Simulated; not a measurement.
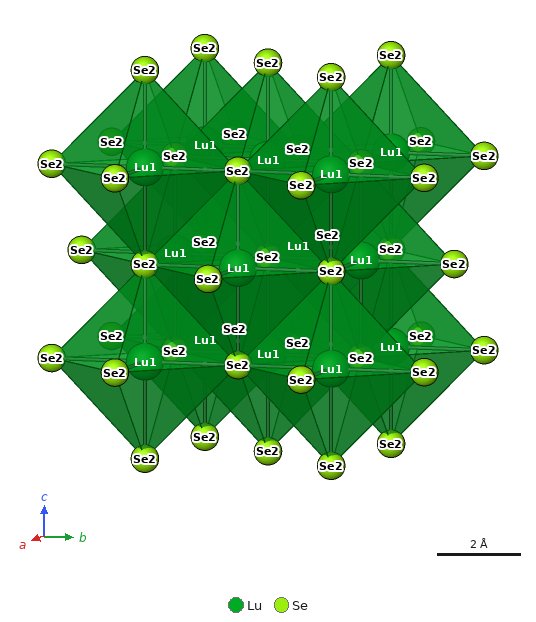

Fig. 1: The input geometry of run 1 (polyhedral view of the cell 4 times as large as that of the calculation, set on its symmetry axes, seen slightly off an axis; polyhedra are completed across the faces of the cell; atoms are numbered from 1 in the order of the input).

# Mending a band-structure calculation on LuSe

System: LuSe (Fm-3m, 2 atoms in the cell).
Method of run 1: DFT, PBEsol, plane waves, PAW, Ueff = 20 eV on Lu p, no spin polarisation.

Some settings of this run were made unusual or wrong on purpose. Text and figures count atoms from 1; the logs count them from 0 in places.

### Input, run 1
```yaml
crystal:
  lattice:
    - [0.0, 2.3593084693, 2.3593084693]
    - [2.3593084693, 0.0, 2.3593084693]
    - [2.3593084693, 2.3593084693, 0.0]
  atoms:
    - { symbol: Lu, position: [0.0, 0.0, 0.0] }
    - { symbol: Se, position: [0.5, 0.5, 0.5] }
kpoints:
  mp_grid: { grid: [11, 11, 11] }
  band_path:
    path:
      - [0.0, 0.0, 0.0]
      - [0.5, 0.0, 0.5]
      - [0.625, 0.25, 0.625]
      - [0.375, 0.375, 0.75]
      - [0.0, 0.0, 0.0]
      - [0.5, 0.5, 0.5]
      - [0.5, 0.25, 0.75]
      - [0.5, 0.0, 0.5]
    npoints: 6
scf:
  occupations: { method: fermi_dirac, width: 0.05 }
  max_iter: 100
hamiltonian:
  xc: pbesol
  pseudopotentials: { kind: paw }
  hubbard: { sites: [{ species: Lu, l: p, u_eff: 20.0 }] }
output:
  forces: true
  stress: true
  eigenvalues: true
  populations: true
```

Launched with:
```bash
dft run input.yaml --threads 1 --pin off --max-ram 2048MiB --backend cpu --events-out ev --progress --plain --runs-dir out
```

Hardware: 1 thread of Arm Neoverse V1, 24 GiB of memory available, shared host.

### Output, shortened to warnings, some set-up lines, iterations and results (run 1)
```
Basis set: ecut = 420 eV, 531 PW (Γ), exchange–correlation on 48×48×48 points (8 copies of the dense FFT grid, shifted against one another)
Symmetry: 48 space group operations
k-points: 56 of 1331
Initial density: superposition of atomic densities (chi_scale 0.1, normalization cell, long waves kept (reshape's long-wave potential 0.00 eV rms))
[...]
SCF iter   1: F=—  HF=-20029.671625 eV  |F-HF|=—  |Δ(HF+E_count)|=         —  Δρ=9.60e-2  dr2=3.05e0  ethr=3.10e-3  ⟨swp⟩=6.4  Hψ=16206  notcnv=0  defer=8
SCF iter   2: F=—  HF=-20029.182394 eV  |F-HF|=—  |Δ(HF+E_count)|=   4.89e-1  Δρ=5.52e-2  dr2=9.43e-1  ethr=3.10e-3  ⟨swp⟩=3.2  Hψ=3327  notcnv=0  defer=176
SCF iter   3: F=—  HF=-20029.320586 eV  |F-HF|=—  |Δ(HF+E_count)|=   1.38e-1  Δρ=4.27e-2  dr2=4.58e-1  ethr=2.30e-3  ⟨swp⟩=3.9  Hψ=4463  notcnv=0  defer=177
SCF iter   4: F=—  HF=-20028.744419 eV  |F-HF|=—  |Δ(HF+E_count)|=   5.76e-1  Δρ=9.91e-3  dr2=1.38e-2  ethr=1.12e-3  ⟨swp⟩=4.0  Hψ=4534  notcnv=0  defer=172
SCF iter   5: F=—  HF=-20028.768358 eV  |F-HF|=—  |Δ(HF+E_count)|=   2.39e-2  Δρ=3.58e-3  dr2=1.83e-3  ethr=3.36e-5  ⟨swp⟩=3.6  Hψ=4970  notcnv=0  defer=172
SCF iter   6: F=—  HF=-20028.764630 eV  |F-HF|=—  |Δ(HF+E_count)|=   3.73e-3  Δρ=1.39e-3  dr2=2.82e-4  ethr=4.46e-6  ⟨swp⟩=3.6  Hψ=3976  notcnv=0  defer=172
SCF iter   7: F=—  HF=-20028.765124 eV  |F-HF|=—  |Δ(HF+E_count)|=   4.94e-4  Δρ=5.21e-4  dr2=4.82e-5  ethr=6.87e-7  ⟨swp⟩=3.3  Hψ=3398  notcnv=0  defer=172
SCF iter   8: F=—  HF=-20028.765203 eV  |F-HF|=—  |Δ(HF+E_count)|=   7.86e-5  Δρ=1.48e-4  dr2=4.65e-6  ethr=1.17e-7  ⟨swp⟩=2.3  Hψ=2622  notcnv=0  defer=172
SCF iter   9: F=—  HF=-20028.765204 eV  |F-HF|=—  |Δ(HF+E_count)|=   8.59e-7  Δρ=3.27e-5  dr2=2.73e-7  ethr=1.13e-8  ⟨swp⟩=3.6  Hψ=3223  notcnv=0  defer=172
SCF iter  10: F=-20028.765204 eV  HF=-20028.765204 eV  |F-HF|=2.02e-8  |Δ(HF+E_count)|=   1.40e-8  Δρ=5.92e-6  dr2=1.00e-8  ethr=2.44e-10  ⟨swp⟩=15.0  Hψ=12254  notcnv=0
SCF 1 converged in 10 iterations: F = -20028.765204 eV  dr2 = 1.00e-8
NSCF: frozen V_eff on 43 k-points
SCF converged after 10 iterations
Free energy (F): -20028.765204 eV
Harris-Foulkes:  -20028.765204 eV  (|F-HF|=2.02e-8)
Internal energy: -20028.759482 eV  (E = F + TS)
E sigma→0 (E₀):  -20028.762343 eV
Entropy (-TS):   -0.005721 eV (-2.861 meV/atom)
Fermi energy:    26.828524 eV
--- Per-component energies (eV) ---
  E_band       = 195.289055
  E_kinetic    = 583.132856
  E_local      = -6736.299481  (includes V_loc(G=0)·N_el)
  E_nonlocal   = -14.561544
  E_hartree    = 3085.422447
  E_xc         = -338.188252
  E_vxc        = -379.710158  (∫ρ·V_xc dr)
  E_hubbard    = 4.788214  (on-site DFT+U / exact-exchange correction)
  E_vhub       = 4.329358  (the Hubbard potential's part of the band-sum identity)
  E_paw        = -9121.810567  (= ΣΔE_a)
  E_vpaw       = 567.561005  (= ΣTr[D̂ρ^β])
  E_aug_tail   = -0.000578  (compensation charges beyond the density's cutoff)
  E_ewald      = -7493.443195
  E_core_change = 2.200618  (= ΣΔE_core)
  E_smearing   = -0.005721  (= −TS)
  E_closure    = 0.000000  (closes the sum)
  Σ components = -20028.765204   (vs F -20028.765204, Δ=0.00e0)
--- Forces (eV/Å), atoms counted from 1 ---
  atom   1  Lu    -0.00000000    -0.00000000     0.00000000
  atom   2  Se    -0.00000000     0.00000000     0.00000000
  max |Σ_I F_I| component: 5.13e-30 eV/Å
--- Stress (GPa, compression-positive) ---
      124.035238       0.000000       0.000000
        0.000000     124.035238       0.000000
       -0.000000      -0.000000     124.035238
  P = ⅓ Tr σ = 124.0352 GPa (1240.352 kbar)
Occupation matrices written to [file]
--- Löwdin populations: 2 sites ---
  site symbol       q [e]
     0     Lu     25.8561
     1     Se     15.0834
  spilling = 0.001475 (of n_electrons = 41.000000)
```

### Diagnose this run and give a change of the input that cures it.

A setting was made wrong on purpose: an enormous or negative U (`hamiltonian.hubbard`). Such a U lies far outside the physical range. The program still converged; that alone doesn't make its numbers results for the intended system.

A run of the same system that converges differs from this input as follows (lines with − go, lines with + come):
```diff
-  max_iter: 100
-  hubbard: { sites: [{ species: Lu, l: p, u_eff: 20.0 }] }
```

### Output, shortened to warnings, some set-up lines, iterations and results (run 2)
```
Basis set: ecut = 420 eV, 531 PW (Γ), exchange–correlation on 48×48×48 points (8 copies of the dense FFT grid, shifted against one another)
Symmetry: 48 space group operations
k-points: 56 of 1331
Initial density: superposition of atomic densities (neutral atoms: chi_scale 0, normalization atom), corrected by the library's trained network
[...]
SCF iter   1: F=—  HF=-20034.650175 eV  |F-HF|=—  |Δ(HF+E_count)|=         —  Δρ=1.07e-2  dr2=3.86e-2  ethr=1.77e-3  ⟨swp⟩=6.7  Hψ=7688  notcnv=0
SCF iter   2: F=—  HF=-20034.638546 eV  |F-HF|=—  |Δ(HF+E_count)|=   1.16e-2  Δρ=6.67e-3  dr2=1.43e-2  ethr=9.41e-5  ⟨swp⟩=3.0  Hψ=3430  notcnv=0  defer=9
SCF iter   3: F=—  HF=-20034.633618 eV  |F-HF|=—  |Δ(HF+E_count)|=   4.93e-3  Δρ=1.58e-3  dr2=7.65e-4  ethr=3.48e-5  ⟨swp⟩=2.8  Hψ=2471  notcnv=0  defer=9
SCF iter   4: F=—  HF=-20034.634149 eV  |F-HF|=—  |Δ(HF+E_count)|=   5.31e-4  Δρ=2.37e-3  dr2=8.85e-4  ethr=1.87e-6  ⟨swp⟩=3.0  Hψ=3737  notcnv=0  defer=9
SCF iter   5: F=—  HF=-20034.633610 eV  |F-HF|=—  |Δ(HF+E_count)|=   5.38e-4  Δρ=3.11e-4  dr2=1.97e-5  ethr=1.87e-6  ⟨swp⟩=3.0  Hψ=3160  notcnv=0  defer=9
SCF iter   6: F=—  HF=-20034.633549 eV  |F-HF|=—  |Δ(HF+E_count)|=   6.11e-5  Δρ=8.54e-5  dr2=1.39e-6  ethr=4.81e-8  ⟨swp⟩=3.2  Hψ=3645  notcnv=0  defer=9
SCF iter   7: F=—  HF=-20034.633551 eV  |F-HF|=—  |Δ(HF+E_count)|=   2.04e-6  Δρ=4.28e-5  dr2=3.69e-7  ethr=3.38e-9  ⟨swp⟩=2.8  Hψ=2759  notcnv=0  defer=9
SCF iter   8: F=-20034.633551 eV  HF=-20034.633551 eV  |F-HF|=2.05e-8  |Δ(HF+E_count)|=   3.39e-8  Δρ=9.98e-6  dr2=2.36e-8  ethr=2.44e-10  ⟨swp⟩=9.6  Hψ=9529  notcnv=0
SCF 1 converged in 8 iterations: F = -20034.633551 eV  dr2 = 2.36e-8
NSCF: frozen V_eff on 43 k-points
SCF converged after 8 iterations
Free energy (F): -20034.633551 eV
Harris-Foulkes:  -20034.633551 eV  (|F-HF|=2.05e-8)
Internal energy: -20034.626920 eV  (E = F + TS)
E sigma→0 (E₀):  -20034.630235 eV
Entropy (-TS):   -0.006631 eV (-3.316 meV/atom)
Fermi energy:    26.748976 eV
--- Per-component energies (eV) ---
  E_band       = 180.935233
  E_kinetic    = 583.586853
  E_local      = -6728.956205  (includes V_loc(G=0)·N_el)
  E_nonlocal   = -15.191857
  E_hartree    = 3079.316573
  E_xc         = -337.969017
  E_vxc        = -379.510960  (∫ρ·V_xc dr)
  E_paw        = -9124.170109  (= ΣΔE_a)
  E_vpaw       = 562.377547  (= ΣTr[D̂ρ^β])
  E_aug_tail   = -0.000581  (compensation charges beyond the density's cutoff)
  E_ewald      = -7493.443195
  E_core_change = 2.200618  (= ΣΔE_core)
  E_smearing   = -0.006631  (= −TS)
  E_closure    = 0.000000  (closes the sum)
  Σ components = -20034.633551   (vs F -20034.633551, Δ=0.00e0)
--- Forces (eV/Å), atoms counted from 1 ---
  atom   1  Lu    -0.00000000     0.00000000     0.00000000
  atom   2  Se    -0.00000000     0.00000000    -0.00000000
  max |Σ_I F_I| component: 7.30e-30 eV/Å
--- Stress (GPa, compression-positive) ---
      126.842429      -0.000000       0.000000
        0.000000     126.842429       0.000000
       -0.000000       0.000000     126.842429
  P = ⅓ Tr σ = 126.8424 GPa (1268.424 kbar)
--- Löwdin populations: 2 sites ---
  site symbol       q [e]
     0     Lu     25.5249
     1     Se     15.3954
  spilling = 0.001944 (of n_electrons = 41.000000)
```

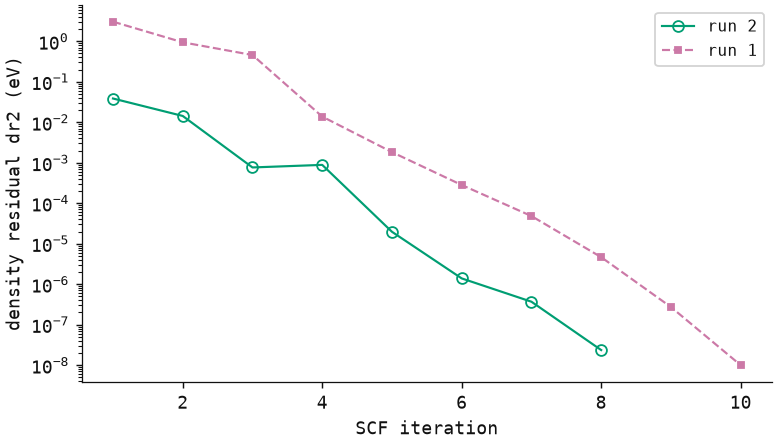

Fig. 2: Convergence of the two runs: density residual dr2 against the SCF iteration. Run 2 takes 8 iterations in all, and run 1 takes 10.

### The two runs side by side

| quantity | run 1 | run 2 |
| --- | --- | --- |
| outcome | converged | converged |
| free energy per atom (eV) | −10014.3826 | −10017.3168 |
| energy per atom, smearing taken to zero (eV) | −10014.3812 | −10017.3151 |
| pressure (GPa) | 124.04 | 126.84 |
| largest force (eV/Å) | 0.000 | 0.000 |
| SCF iterations | 10 | 8 |
| irreducible k-points | 56 | 56 |
| plane waves at Γ | 531 | 531 |
| wall time (shared host) | 8.3 s | 4.3 s |

The total energies belong to different models, so their difference says nothing on which is more stable or more accurate. The pressure goes from 124.04 to 126.84 GPa. The SCF takes 8 iterations against 10. On the same kind of shared host run 2 took about 0.51 times as long. The two runs start from different initial densities, which also moves the count.

Notes on run 2: The cell is under a pressure of 127 GPa at this level, so it is not at its volume of zero pressure.
